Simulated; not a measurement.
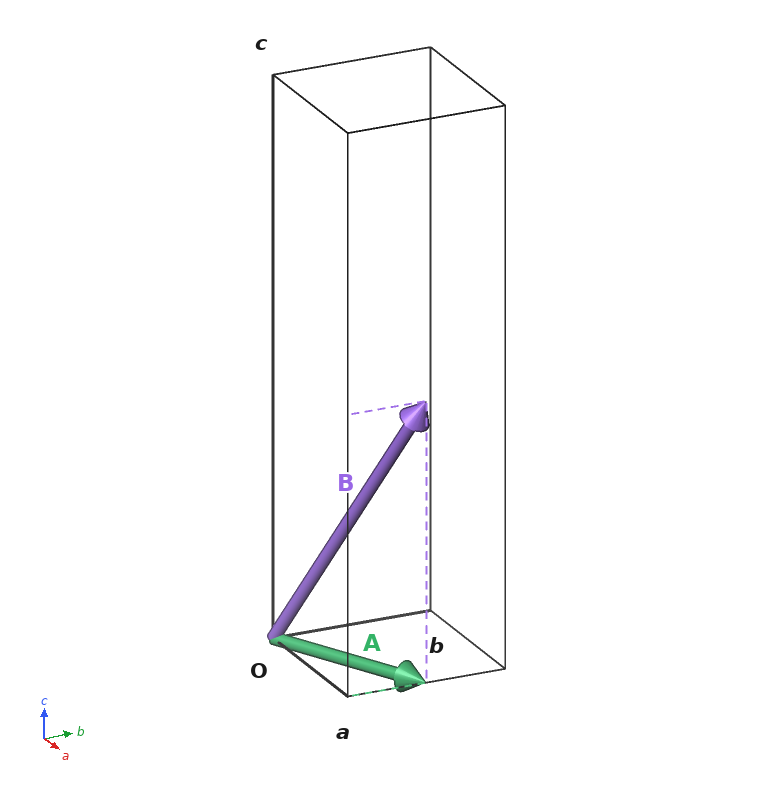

Each arrow starts at a corner of the unit cell and ends on its surface; where a tip isn't a corner, dashed lines run from it parallel to the axes. Crystal: S, the end point of a relaxation with DFT PBE, scalar-relativistic, plane waves, PAW; the starting structure was generated, so it need not be a known form of this composition. All values are computed from the atomic coordinates in the standard setting (tolerance 0.002 Å).

a = 3.081 Å, b = 3.081 Å, c = 10.729 Å, α = 90.00°, β = 90.00°, γ = 90.00°.

Q: Give [uvw] of each arrow.

A: Arrow A runs from (0, 0, 0) to (1, 1/2, 0), so [2 1 0]; Arrow B runs from (0, 0, 0) to (1, 1/2, 1/2), so [2 1 1].

Q: How long is the vector ua + vb + wc in each case, and what angles do the directions make?

A: A 6.890 Å; B 12.751 Å. A–B: 57.3°.

Q: In I4/mmm (No. 139), how many directions are equivalent to A (Laue class 4/mmm, both senses counted)?

A: 8.

Time and hardware: the PBE cell relaxation behind this (2 atoms in its input) took 20 s of wall time on one thread (processor not recorded). The program was a development build.
